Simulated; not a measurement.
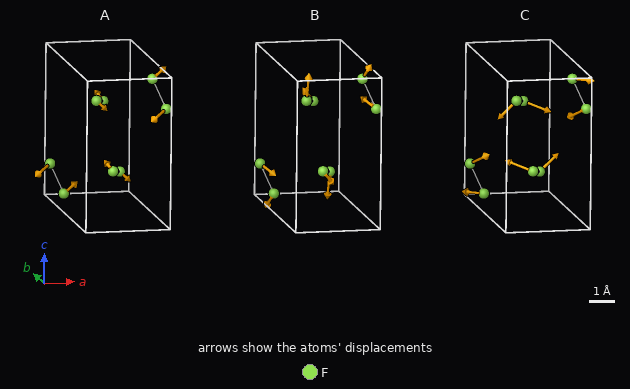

Modes of solid F (a generated structure), space group P-1 (No. 2), at the zone centre. The orange arrows give the relative displacements of the atoms. Style: ball-and-stick. Shown: the cell of the calculation, slightly off an axis.

These are results of DFT PBE+D3(BJ), scalar-relativistic, plane waves, PAW, not measurements.

Frequencies are those without the non-analytic (LO–TO) term.

Q: Give the symmetry species and the selection rules of each.

A: A is A_u, infrared-active by symmetry (81 cm⁻¹). B is A_g, Raman-active by symmetry (71 cm⁻¹). C is A_g, Raman-active by symmetry (61 cm⁻¹). The crystal has a centre of inversion, so no mode is both.

The PBE+D3(BJ) phonon run behind this took 4.7 min (wall time) on 4 threads of Arm Neoverse V2, with a peak memory of 1.3 GiB. The host was shared with other jobs. The program was a development build.
